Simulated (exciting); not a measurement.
# TaN (Pm-3m) in exciting: reference runs

How does TaN come out in PBEsol? The cell is run as given.

All numbers are computed with exciting sodium; they aren't measurements. Logs are shortened: lines on timing, memory, paths and dates and some standing lists are left out, and cuts for length are marked.

## Step 1: Starting point

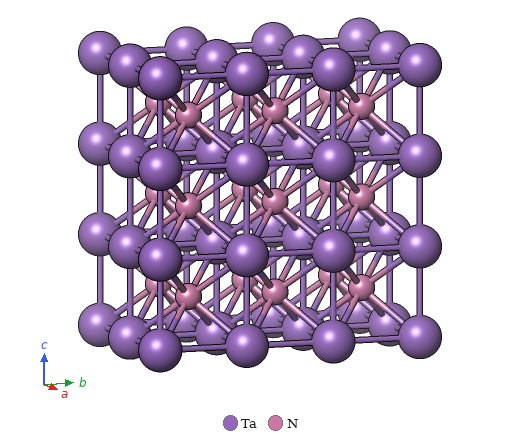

The structure, seen slightly off an axis (tantalum purple, nitrogen pink).

The cell comes from a database or a generator and needn't be the stable form of this composition.

## Step 2: Single point, PBEsol

Contents of input.xml:

```xml
<input>
  <title>TaN</title>
  <structure speciespath="./" tshift="false">
    <crystal scale="1">
      <basevect>5.163313222309 0.000000000000 0.000000000000</basevect>
      <basevect>0.000000000000 5.163313222309 0.000000000000</basevect>
      <basevect>0.000000000000 0.000000000000 5.163313222309</basevect>
    </crystal>
    <species speciesfile="Ta.xml" rmt="2.3">
      <atom coord="0.000000000000 0.000000000000 0.000000000000"/>
    </species>
    <species speciesfile="N.xml" rmt="1.45">
      <atom coord="0.500000000000 0.500000000000 0.500000000000"/>
    </species>
  </structure>
  <groundstate do="fromscratch" ngridk="10 10 10" rgkmax="7.5" gmaxvr="14" lmaxapw="10" lmaxmat="10" lmaxvr="8" xctype="GGA_PBE_SOL" stype="Fermi Dirac" swidth="0.00183747" nempty="14" ValenceRelativity="iora*" epsengy="1e-05" epspot="1e-05" maxscl="60" tforce="true" outputlevel="normal"/>
  <properties>
    <chargedensityplot>
      <plot3d>
        <box grid="14 14 14">
          <origin coord="0 0 0"/>
          <point coord="1 0 0"/>
          <point coord="0 1 0"/>
          <point coord="0 0 1"/>
        </box>
      </plot3d>
    </chargedensityplot>
    <elfplot>
      <plot3d>
        <box grid="14 14 14">
          <origin coord="0 0 0"/>
          <point coord="1 0 0"/>
          <point coord="0 1 0"/>
          <point coord="0 0 1"/>
        </box>
      </plot3d>
    </elfplot>
    <exccplot>
      <plot3d>
        <box grid="14 14 14">
          <origin coord="0 0 0"/>
          <point coord="1 0 0"/>
          <point coord="0 1 0"/>
          <point coord="0 0 1"/>
        </box>
      </plot3d>
    </exccplot>
  </properties>
</input>
```

Potentials or basis: all-electron LAPW+lo, shipped species files, valence relativity iora*.

On the command line:

```
> OMP_NUM_THREADS=1 exciting_smp
```

INFO.OUT:

```text
================================================================================
EXCITING SODIUM started
[... 10 lines left out ...]

 Lattice vectors (cartesian) :
      5.1633132223      0.0000000000      0.0000000000
      0.0000000000      5.1633132223      0.0000000000
      0.0000000000      0.0000000000      5.1633132223

 Reciprocal lattice vectors (cartesian) :
      1.2168902092      0.0000000000      0.0000000000
      0.0000000000      1.2168902092      0.0000000000
      0.0000000000      0.0000000000      1.2168902092

 Unit cell volume                           :     137.6529155629
 Brillouin zone volume                      :       1.8019975271

 Species :    1 (Ta)
     parameters loaded from                 :    Ta.xml
     name                                   :    tantalum
     nuclear charge                         :     -73.00000000
     electronic charge                      :      73.00000000
     atomic mass                            :  329847.84330000
     muffin-tin radius                      :       2.30000000
     # of radial points in muffin-tin       :     450

     atomic positions (lattice) :
       1 :   0.00000000  0.00000000  0.00000000

 Species :    2 (N)
     parameters loaded from                 :    N.xml
     name                                   :    nitrogen
     nuclear charge                         :      -7.00000000
     electronic charge                      :       7.00000000
     atomic mass                            :   25532.72506000
     muffin-tin radius                      :       1.45000000
     # of radial points in muffin-tin       :     250

     atomic positions (lattice) :
       1 :   0.50000000  0.50000000  0.50000000

 Total number of atoms per unit cell        :       2

 Spin treatment                             :    spin-unpolarised

 Number of Bravais lattice symmetries       :      48
 Number of crystal symmetries               :      48

 k-point grid                               :      10   10   10
 Total number of k-points                   :      56
 k-point set is reduced with crystal symmetries

 R^MT_min * |G+k|_max (rgkmax)              :       7.50000000
 Species with R^MT_min                      :       2 (N)
 Maximum |G+k| for APW functions            :       5.17241379
 Maximum |G| for potential and density      :      14.00000000

 G-vector grid sizes                        :      24    24    24
 Total number of G-vectors                  :    6403

 Maximum angular momentum used for
     APW functions                          :      10
     computing H and O matrix elements      :      10
     potential and density                  :       8
     inner part of muffin-tin               :       2

 Total nuclear charge                       :     -80.00000000
 Total electronic charge                    :      80.00000000
 Total core charge                          :      48.00000000
 Total valence charge                       :      32.00000000

 Number of empty states                     :      14
 Total number of valence states             :      31

 Maximum Hamiltonian size                   :     372
 Maximum number of plane-waves              :     341
 Total number of local-orbitals             :      31

 Exchange-correlation type                  :      22
[... 23 lines left out ...]
+ SCF iteration number :    1                                                  +
++++++++++++++++++++++++++++++++++++++++++++++++++++++++++++++++++++++++++++++++
 Total energy                               :    -15657.23906879
 _______________________________________________________________
 Fermi energy                               :         0.61529481
 Kinetic energy                             :     17602.41792979
 Coulomb energy                             :    -32940.14020694
 Exchange energy                            :      -314.27207223
 Correlation energy                         :        -5.24471941

 DOS at Fermi energy (states/Ha/cell)       :         0.00146550

 Electron charges :
     core                                   :        48.00000000
     core leakage                           :         0.00001710
     valence                                :        32.00000000
     interstitial                           :         4.15891108
     charge in muffin-tin spheres :
                  atom     1    Ta          :        69.96290544
                  atom     2     N          :         5.87818348
     total charge in muffin-tins            :        75.84108892
     total charge                           :        80.00000000

++++++++++++++++++++++++++++++++++++++++++++++++++++++++++++++++++++++++++++++++
+ SCF iteration number :    2                                                  +
++++++++++++++++++++++++++++++++++++++++++++++++++++++++++++++++++++++++++++++++
 Total energy                               :    -15675.34303683
 _______________________________________________________________
 Fermi energy                               :         0.61353652
 Kinetic energy                             :     17590.19471063
 Coulomb energy                             :    -32945.86192299
 Exchange energy                            :      -314.42056151
 Correlation energy                         :        -5.25526295

 DOS at Fermi energy (states/Ha/cell)       :         0.09593331

 Electron charges :
     core                                   :        48.00000000
     core leakage                           :         0.00001688
     valence                                :        32.00000000
     interstitial                           :         4.24675292
     charge in muffin-tin spheres :
                  atom     1    Ta          :        70.28085411
                  atom     2     N          :         5.47239297
     total charge in muffin-tins            :        75.75324708
     total charge                           :        80.00000000
[... 441 lines left out ...]
++++++++++++++++++++++++++++++++++++++++++++++++++++++++++++++++++++++++++++++++
+ SCF iteration number :   18                                                  +
++++++++++++++++++++++++++++++++++++++++++++++++++++++++++++++++++++++++++++++++
 Total energy                               :    -15676.07779255
 _______________________________________________________________
 Fermi energy                               :         0.63208867
 Kinetic energy                             :     17589.33057111
 Coulomb energy                             :    -32945.72577418
 Exchange energy                            :      -314.42602760
 Correlation energy                         :        -5.25656189

 DOS at Fermi energy (states/Ha/cell)       :         0.36602072

 Electron charges :
     core                                   :        48.00000000
     core leakage                           :         0.00001673
     valence                                :        32.00000000
     interstitial                           :         4.23019363
     charge in muffin-tin spheres :
                  atom     1    Ta          :        70.36149713
                  atom     2     N          :         5.40830924
     total charge in muffin-tins            :        75.76980637
     total charge                           :        80.00000000

 RMS change in effective potential (target) :  0.240224E-07  ( 0.100000E-04)
 Absolute change in total energy   (target) :  0.163595E-05  ( 0.100000E-04)
 Charge distance                   (target) :  0.102444E-08  ( 0.100000E-04)
 Abs. change in max-nonIBS-force   (target) :   0.00000      ( 0.500000E-04)

++++++++++++++++++++++++++++++++++++++++++++++++++++++++++++++++++++++++++++++++
| Convergency criteria checked for the last 2 iterations                       +
| Convergence targets achieved. Performing final SCF iteration                 +
++++++++++++++++++++++++++++++++++++++++++++++++++++++++++++++++++++++++++++++++
 Total energy                               :    -15676.07779464
 _______________________________________________________________
 Fermi energy                               :         0.63208867
 Kinetic energy                             :     17589.33057017
 Coulomb energy                             :    -32945.72577528
 Exchange energy                            :      -314.42602765
 Correlation energy                         :        -5.25656189

 DOS at Fermi energy (states/Ha/cell)       :         0.36602083

 Electron charges :
     core                                   :        48.00000000
     core leakage                           :         0.00001673
     valence                                :        32.00000000
     interstitial                           :         4.23019364
     charge in muffin-tin spheres :
                  atom     1    Ta          :        70.36149714
                  atom     2     N          :         5.40830922
     total charge in muffin-tins            :        75.76980636
     total charge                           :        80.00000000

++++++++++++++++++++++++++++++++++++++++++++++++++++++++++++++++++++++++++++++++
+ Self-consistent loop stopped                                                 +
++++++++++++++++++++++++++++++++++++++++++++++++++++++++++++++++++++++++++++++++
 STATE.OUT is written

--------------------------------------------------------------------------------
- Writing atomic positions and forces                                          -
--------------------------------------------------------------------------------

 Atomic positions (lattice) :
 atom     1  Ta  :     0.00000000    0.00000000    0.00000000
 atom     2   N  :     0.50000000    0.50000000    0.50000000

 Total atomic forces including IBS (cartesian) :
 atom     1  Ta  :     0.00000000   -0.00000000    0.00000000
 atom     2   N  :    -0.00000000    0.00000000   -0.00000000

 Atomic force components including IBS (cartesian) :
 atom     1  Ta  :    -0.00000000    0.00000000    0.00000000   HF force
                 :     0.00000000    0.00000000   -0.00000000   core correction
                 :    -0.00000000    0.00000000    0.00000000   IBS correction
 atom     2   N  :     0.00000000    0.00000000    0.00000000   HF force
                 :    -0.00000000   -0.00000000    0.00000000   core correction
                 :     0.00000000   -0.00000000   -0.00000000   IBS correction

********************************************************************************
* Groundstate module stopped                                                   *
********************************************************************************

--------------------------------------------------------------------------------
- CAUTION! Warnings have been written in file WARNING.OUT !                    -
--------------------------------------------------------------------------------
================================================================================
| EXCITING SODIUM stopped                                                      =
================================================================================
```

It took 1.7 min on 1 thread of Intel Xeon 6975P-C (Granite Rapids), shared host; peak memory 0.13 GiB.

Results:

| Quantity | Value |
| --- | --- |
| Free energy | -426567.8079 eV |
| Band gap on the k mesh | none (metal or under the smearing width) |
| All electrons inside the program's atomic spheres | Ta 70.36; N 5.41 (radii Ta 2.3, N 1.45 bohr) |

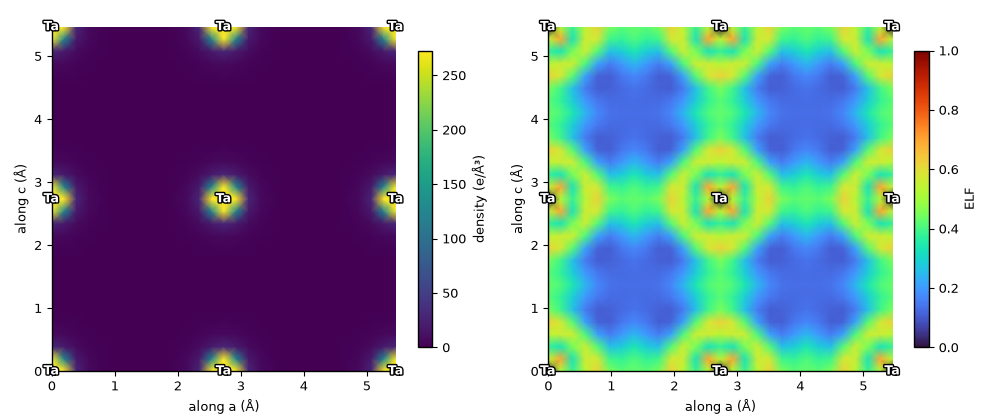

Density (left) and ELF (right) in the ac plane at y = 0.000 (fractional), which holds Ta. Only atoms in the plane are labelled; the density scale stops at 272.75 e/Å³.

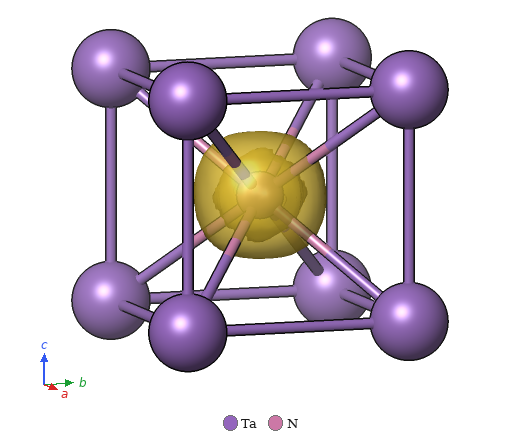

Surface of ELF = 0.76, just under the lower of the main maxima, in one cell; it is cut at the cell's faces.

Maxima of ELF: 0.82 in the shell around N, 0.7 Å from N.

Spin-orbit coupling is left out, which matters for the levels of Ta.
